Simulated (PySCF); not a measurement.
## CHF₃ (charge +1): geometry relaxation (part 2 of 2)

CHF₃, charge +1, multiplicity 2; HF/3-21G, UHF (PySCF 2.14.0). The atoms were displaced at random from an optimised geometry. The geometry is that of the parent species in another charge or spin state.

Geometry of the input (Å):
```
F  -0.6605  -0.3268  1.0435
C  0.0290  0.0745  0.0083
F  1.0459  -0.7866  -0.1290
F  -0.7918  -0.0378  -1.0390
H  0.3847  1.1133  0.1389
```

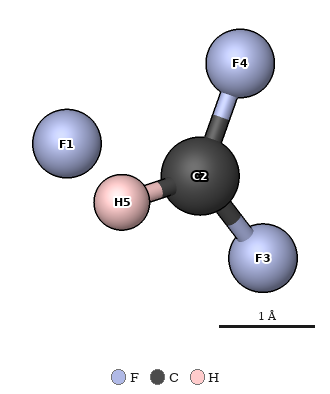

*The geometry at step 6 of the log (ball-and-stick view, seen at a tilt; atoms are numbered from 1 in the order of the input).*

**The program's output, continued**
```
Geometry optimization cycle 8
Cartesian coordinates (Angstrom)
 Atom        New coordinates             dX        dY        dZ
   F  -0.957092  -0.466353   1.523705   -0.012080  0.001413  0.027179
   C   0.237540   0.171882  -0.330111    0.004384 -0.000634 -0.009376
   F   1.063245  -0.765147  -0.194988    0.005249  0.002354 -0.008175
   F  -0.739427  -0.030948  -1.092802    0.006531  0.004205 -0.008390
   H   0.403142   1.127221   0.116962   -0.004084 -0.007338 -0.001238
converged SCF energy = -334.509262727781  <S^2> = 0.75113649  2S+1 = 2.0011362
--------------- SecondOrderUHF_Scanner gradients ---------------
         x                y                z
0 F    -0.0001190731    -0.0005167415    -0.0003270181
1 C     0.0003257854     0.0010283492    -0.0003079146
2 F    -0.0006495617     0.0000487112     0.0003232025
3 F     0.0003628815    -0.0001072850     0.0011015911
4 H     0.0000799679    -0.0004530340    -0.0007898609
----------------------------------------------
cycle 8: E = -334.509262728  dE = -0.000110976  norm(grad) = 0.00208987
Step    7 : Displace = 1.606e-02/2.917e-02 (rms/max) Trust = 3.000e-01 (=) Grad = 9.346e-04/1.165e-03 (rms/max) E (change) = -334.5092627278 (-1.110e-04) Quality = 1.122
Hessian Eigenvalues: 2.15539e-02 5.00000e-02 5.00000e-02 ... 5.86005e-01 6.26321e-01 8.26088e-01

Geometry optimization cycle 9
Cartesian coordinates (Angstrom)
 Atom        New coordinates             dX        dY        dZ
   F  -0.958706  -0.460605   1.533337   -0.001613  0.005748  0.009632
   C   0.237069   0.169799  -0.331509   -0.000471 -0.002082 -0.001398
   F   1.065628  -0.765258  -0.200562    0.002384 -0.000111 -0.005574
   F  -0.736504  -0.031174  -1.099408    0.002924 -0.000226 -0.006606
   H   0.399919   1.123893   0.120908   -0.003223 -0.003329  0.003945
converged SCF energy = -334.50928962795  <S^2> = 0.75112881  2S+1 = 2.0011285
--------------- SecondOrderUHF_Scanner gradients ---------------
         x                y                z
0 F    -0.0002809293    -0.0004725576     0.0000738322
1 C     0.0000088855     0.0002569641     0.0001579332
2 F    -0.0003810721     0.0001895298    -0.0000153883
3 F     0.0003040667    -0.0000686709     0.0004516748
4 H     0.0003490492     0.0000947346    -0.0006680519
----------------------------------------------
cycle 9: E = -334.509289628  dE = -2.69002e-05  norm(grad) = 0.00120764
Step    8 : Displace = 7.138e-03/9.984e-03 (rms/max) Trust = 3.000e-01 (=) Grad = 5.401e-04/7.597e-04 (rms/max) E (change) = -334.5092896279 (-2.690e-05) Quality = 1.482
Hessian Eigenvalues: 2.26203e-02 5.00000e-02 5.00000e-02 ... 5.91827e-01 7.23101e-01 8.49663e-01

Geometry optimization cycle 10
Cartesian coordinates (Angstrom)
 Atom        New coordinates             dX        dY        dZ
   F  -0.956452  -0.448243   1.541792    0.002254  0.012363  0.008455
   C   0.236059   0.166394  -0.333125   -0.001010 -0.003405 -0.001617
   F   1.068442  -0.766357  -0.207581    0.002814 -0.001099 -0.007019
   F  -0.732932  -0.031897  -1.108013    0.003572 -0.000724 -0.008605
   H   0.392289   1.116758   0.129694   -0.007630 -0.007135  0.008786
converged SCF energy = -334.509315374093  <S^2> = 0.75112685  2S+1 = 2.0011265
--------------- SecondOrderUHF_Scanner gradients ---------------
         x                y                z
0 F    -0.0002821176    -0.0002705760     0.0002887376
1 C    -0.0001165916     0.0001157094     0.0003823245
2 F     0.0000038756     0.0000070105    -0.0001881582
3 F     0.0001006712    -0.0000690788    -0.0000943623
4 H     0.0002941623     0.0002169349    -0.0003885416
----------------------------------------------
cycle 10: E = -334.509315374  dE = -2.57461e-05  norm(grad) = 0.000867848
Step    9 : Displace = 1.057e-02/1.529e-02 (rms/max) Trust = 3.000e-01 (=) Grad = 3.881e-04/5.334e-04 (rms/max) E (change) = -334.5093153741 (-2.575e-05) Quality = 1.355
Hessian Eigenvalues: 2.57525e-02 3.83187e-02 5.00000e-02 ... 5.91815e-01 7.55631e-01 8.28641e-01

Geometry optimization cycle 11
Cartesian coordinates (Angstrom)
 Atom        New coordinates             dX        dY        dZ
   F  -0.952017  -0.438914   1.542567    0.004435  0.009328  0.000775
   C   0.234927   0.163928  -0.333432   -0.001132 -0.002467 -0.000306
   F   1.069476  -0.767362  -0.210617    0.001034 -0.001005 -0.003036
   F  -0.731497  -0.032521  -1.112174    0.001434 -0.000624 -0.004161
   H   0.386518   1.111524   0.136422   -0.005771 -0.005233  0.006728
converged SCF energy = -334.50932454229  <S^2> = 0.75113378  2S+1 = 2.0011335
--------------- SecondOrderUHF_Scanner gradients ---------------
         x                y                z
0 F    -0.0001156218    -0.0000582003     0.0001668830
1 C    -0.0000762764    -0.0000893988     0.0001768503
2 F     0.0000652123     0.0000090835    -0.0001221596
3 F     0.0000056426    -0.0000213914    -0.0001583422
4 H     0.0001210434     0.0001599069    -0.0000632315
----------------------------------------------
cycle 11: E = -334.509324542  dE = -9.1682e-06  norm(grad) = 0.000422767
Step   10 : Displace = 6.982e-03/1.139e-02 (rms/max) Trust = 3.000e-01 (=) Grad = 1.891e-04/2.123e-04 (rms/max) E (change) = -334.5093245423 (-9.168e-06) Quality = 1.197
Hessian Eigenvalues: 2.25465e-02 3.93216e-02 5.00000e-02 ... 5.92001e-01 7.08852e-01 7.97666e-01

Geometry optimization cycle 12
Cartesian coordinates (Angstrom)
 Atom        New coordinates             dX        dY        dZ
   F  -0.950137  -0.437292   1.540517    0.001880  0.001622 -0.002050
   C   0.234600   0.163593  -0.333114   -0.000327 -0.000335  0.000318
   F   1.069231  -0.767655  -0.210249   -0.000245 -0.000294  0.000369
   F  -0.731725  -0.032668  -1.112013   -0.000228 -0.000147  0.000161
   H   0.385438   1.110678   0.137624   -0.001080 -0.000846  0.001202
converged SCF energy = -334.50932562128  <S^2> = 0.75113856  2S+1 = 2.0011382
--------------- SecondOrderUHF_Scanner gradients ---------------
         x                y                z
0 F    -0.0000261712     0.0000014718     0.0000382944
1 C    -0.0000024635    -0.0000193822     0.0000409365
2 F     0.0000278819    -0.0000035613    -0.0000345972
3 F    -0.0000133211    -0.0000064497    -0.0000468648
4 H     0.0000140739     0.0000279214     0.0000022311
----------------------------------------------
cycle 12: E = -334.509325621  dE = -1.07899e-06  norm(grad) = 9.796e-05
Step   11 : Displace = 1.690e-03/3.145e-03 (rms/max) Trust = 3.000e-01 (=) Grad = 4.381e-05/4.915e-05 (rms/max) E (change) = -334.5093256213 (-1.079e-06) Quality = 1.175
Hessian Eigenvalues: 1.91703e-02 4.27324e-02 5.00000e-02 ... 5.91278e-01 6.44213e-01 7.97316e-01

Geometry optimization cycle 13
Cartesian coordinates (Angstrom)
 Atom        New coordinates             dX        dY        dZ
   F  -0.949749  -0.437568   1.539623    0.000388 -0.000276 -0.000895
   C   0.234539   0.163683  -0.332945   -0.000061  0.000091  0.000170
   F   1.068993  -0.767680  -0.209773   -0.000238 -0.000024  0.000475
   F  -0.731953  -0.032649  -1.111590   -0.000228  0.000018  0.000423
   H   0.385577   1.110869   0.137451    0.000139  0.000191 -0.000173
converged SCF energy = -334.509325695323  <S^2> = 0.75113993  2S+1 = 2.0011396
--------------- SecondOrderUHF_Scanner gradients ---------------
         x                y                z
0 F    -0.0000045351     0.0000037980    -0.0000004414
1 C     0.0000069955    -0.0000062100     0.0000000181
2 F     0.0000041215     0.0000024969    -0.0000054746
3 F    -0.0000053914    -0.0000012902     0.0000015637
4 H    -0.0000011906     0.0000012052     0.0000043341
----------------------------------------------
cycle 13: E = -334.509325695  dE = -7.40424e-08  norm(grad) = 1.51892e-05
Step   12 : Displace = 5.744e-04/9.660e-04 (rms/max) Trust = 3.000e-01 (=) Grad = 6.793e-06/9.354e-06 (rms/max) E (change) = -334.5093256953 (-7.404e-08) Quality = 1.081
Hessian Eigenvalues: 1.91703e-02 4.27324e-02 5.00000e-02 ... 5.91278e-01 6.44213e-01 7.97316e-01
Converged! =D

converged: True
F          -0.94974947       -0.43756797        1.53962255
C           0.23453941        0.16368333       -0.33294472
F           1.06899284       -0.76767993       -0.20977311
F          -0.73195275       -0.03264931       -1.11158952
H           0.38557697        1.11086888        0.13745080

WARN: HOMO -0.519702617627326 >= LUMO -0.519702617627326

converged SCF energy = -334.509007997677  <S^2> = 0.75115185  2S+1 = 2.0011515
E = -334.5090079977 Eh
frequencies (1/cm) [ 147.7  182.1  322.9  666.7 1211.6 1405.5 1430.3 1745.  3439.2]
temperature 298.1500 [K]
pressure 101325.00 [Pa]
Rotational constants [GHz] 10.23211 5.85574 4.06750
Symmetry number 1
Zero-point energy (ZPE) 0.02404 [Eh]   63109.401 [J/mol]
                           tot       elec      trans        rot        vib
Entropy [J/mol/K]       298.965      5.763    161.734    103.314     28.153
Cv [J/mol/K]             53.063      0.000     12.472     12.472     28.120
Cp [J/mol/K]             61.378      0.000     20.786     12.472     28.120
Internal energy [J/mol]                      3718.434   3718.434  67801.939
Internal energy [Eh]   -334.48035  -334.50901
Enthalpy [J/mol]                             6197.391   3718.434  67801.939
Enthalpy [Eh]          -334.47941
Gibbs free energy [J/mol]                  -42023.681 -27084.671  59408.001
Gibbs free energy [Eh] -334.51336
```

**Trajectory as extended XYZ (Å, eV, eV/Å), 13 frames, from step=0 to step=12**
```
5
Properties=species:S:1:pos:R:3:forces:R:3 step=0 energy=-9099.72756
F    -0.6605   -0.3268    1.0435   -4.0840  -1.7952   6.8225
C     0.0290    0.0745    0.0083    5.0213   1.1347  -8.8144
F     1.0459   -0.7866   -0.1290   -0.4565   0.6196   0.5464
F    -0.7918   -0.0378   -1.0390    0.0557   0.3516   0.5602
H     0.3847    1.1133    0.1389   -0.5365  -0.3107   0.8853
5
Properties=species:S:1:pos:R:3:forces:R:3 step=1 energy=-9100.71412
F    -0.6693   -0.2763    1.1206   -2.5509  -1.3762   3.9211
C     0.0561    0.0510   -0.0732    3.3898   1.7149  -5.3956
F     1.0791   -0.7892   -0.1340   -1.3586   0.4550   0.1197
F    -0.8039   -0.0221   -1.0805    0.7699  -0.3744   1.2826
H     0.3454    1.0732    0.1899   -0.2501  -0.4193   0.0722
5
Properties=species:S:1:pos:R:3:forces:R:3 step=2 energy=-9101.66166
F    -0.7034   -0.2882    1.1784   -1.9609  -1.0568   3.0257
C     0.1481    0.1201   -0.1961    0.6770   0.2645  -1.4093
F     1.0203   -0.8014   -0.1477    0.8919  -0.1117  -0.2358
F    -0.7752   -0.0667   -1.0506   -0.1770   0.3675  -0.6976
H     0.3176    1.0728    0.2388    0.5689   0.5365  -0.6831
5
Properties=species:S:1:pos:R:3:forces:R:3 step=3 energy=-9102.11249
F    -0.8497   -0.3980    1.3701   -0.4384  -0.2663   0.6517
C     0.1615    0.1322   -0.2084    1.2826   1.4150  -1.3859
F     1.0247   -0.7510   -0.2004    1.8713  -1.8913   0.9985
F    -0.7095   -0.0403   -1.0660   -2.6194  -0.1283  -1.2771
H     0.3804    1.0938    0.1275   -0.0961   0.8709   1.0128
5
Properties=species:S:1:pos:R:3:forces:R:3 step=4 energy=-9102.41609
F    -0.8911   -0.4496    1.4004   -0.2300  -0.0726   0.4203
C     0.2122    0.1623   -0.2854    0.2633  -0.0041  -0.2981
F     1.0498   -0.7709   -0.1584   -0.0338   0.0291  -0.0948
F    -0.7628   -0.0323   -1.0563   -0.0173  -0.0684  -0.1522
H     0.3993    1.1271    0.1224    0.0178   0.1159   0.1248
5
Properties=species:S:1:pos:R:3:forces:R:3 step=5 energy=-9102.44016
F    -0.9131   -0.4589    1.4377   -0.1487  -0.0297   0.2866
C     0.2273    0.1713   -0.3096   -0.0715  -0.0162   0.0820
F     1.0477   -0.7700   -0.1674    0.1715  -0.0143  -0.1071
F    -0.7571   -0.0377   -1.0634    0.0269   0.0733  -0.1847
H     0.4026    1.1320    0.1253    0.0218  -0.0132  -0.0767
5
Properties=species:S:1:pos:R:3:forces:R:3 step=6 energy=-9102.45773
F    -0.9450   -0.4678    1.4965   -0.0292   0.0173   0.0814
C     0.2332    0.1725   -0.3207   -0.0398  -0.0549  -0.0884
F     1.0580   -0.7675   -0.1868    0.0150   0.0716  -0.0109
F    -0.7460   -0.0352   -1.0844    0.1042   0.0851   0.0441
H     0.4072    1.1346    0.1182   -0.0502  -0.1191  -0.0262
5
Properties=species:S:1:pos:R:3:forces:R:3 step=7 energy=-9102.46075
F    -0.9571   -0.4664    1.5237    0.0061   0.0266   0.0168
C     0.2375    0.1719   -0.3301   -0.0168  -0.0529   0.0158
F     1.0632   -0.7651   -0.1950    0.0334  -0.0025  -0.0166
F    -0.7394   -0.0309   -1.0928   -0.0187   0.0055  -0.0566
H     0.4031    1.1272    0.1170   -0.0041   0.0233   0.0406
5
Properties=species:S:1:pos:R:3:forces:R:3 step=8 energy=-9102.46148
F    -0.9587   -0.4606    1.5333    0.0144   0.0243  -0.0038
C     0.2371    0.1698   -0.3315   -0.0005  -0.0132  -0.0081
F     1.0656   -0.7653   -0.2006    0.0196  -0.0097   0.0008
F    -0.7365   -0.0312   -1.0994   -0.0156   0.0035  -0.0232
H     0.3999    1.1239    0.1209   -0.0179  -0.0049   0.0344
5
Properties=species:S:1:pos:R:3:forces:R:3 step=9 energy=-9102.46218
F    -0.9565   -0.4482    1.5418    0.0145   0.0139  -0.0148
C     0.2361    0.1664   -0.3331    0.0060  -0.0060  -0.0197
F     1.0684   -0.7664   -0.2076   -0.0002  -0.0004   0.0097
F    -0.7329   -0.0319   -1.1080   -0.0052   0.0036   0.0049
H     0.3923    1.1168    0.1297   -0.0151  -0.0112   0.0200
5
Properties=species:S:1:pos:R:3:forces:R:3 step=10 energy=-9102.46243
F    -0.9520   -0.4389    1.5426    0.0059   0.0030  -0.0086
C     0.2349    0.1639   -0.3334    0.0039   0.0046  -0.0091
F     1.0695   -0.7674   -0.2106   -0.0034  -0.0005   0.0063
F    -0.7315   -0.0325   -1.1122   -0.0003   0.0011   0.0081
H     0.3865    1.1115    0.1364   -0.0062  -0.0082   0.0033
5
Properties=species:S:1:pos:R:3:forces:R:3 step=11 energy=-9102.46246
F    -0.9501   -0.4373    1.5405    0.0013  -0.0001  -0.0020
C     0.2346    0.1636   -0.3331    0.0001   0.0010  -0.0021
F     1.0692   -0.7677   -0.2102   -0.0014   0.0002   0.0018
F    -0.7317   -0.0327   -1.1120    0.0007   0.0003   0.0024
H     0.3854    1.1107    0.1376   -0.0007  -0.0014  -0.0001
5
Properties=species:S:1:pos:R:3:forces:R:3 step=12 energy=-9102.46246
F    -0.9497   -0.4376    1.5396    0.0002  -0.0002   0.0000
C     0.2345    0.1637   -0.3329   -0.0004   0.0003   0.0000
F     1.0690   -0.7677   -0.2098   -0.0002  -0.0001   0.0003
F    -0.7320   -0.0326   -1.1116    0.0003   0.0001  -0.0001
H     0.3856    1.1109    0.1375    0.0001  -0.0001  -0.0002
```

**Key numbers**

- outcome: converged
- total energy: −334.509008 hartree
- basis functions: 38
- ⟨S²⟩: 0.751
- zero-point energy: 0.024037 hartree
- wavenumbers, lowest and highest: 148 and 3439 cm⁻¹
- hardware: 1 thread of Arm Neoverse V1, 24 GiB of memory available, shared host
- wall time: 7.5 s
- peak memory: 0.14 GiB

**Notes**

Also noted for this run: dipole of an ion depends on the origin.
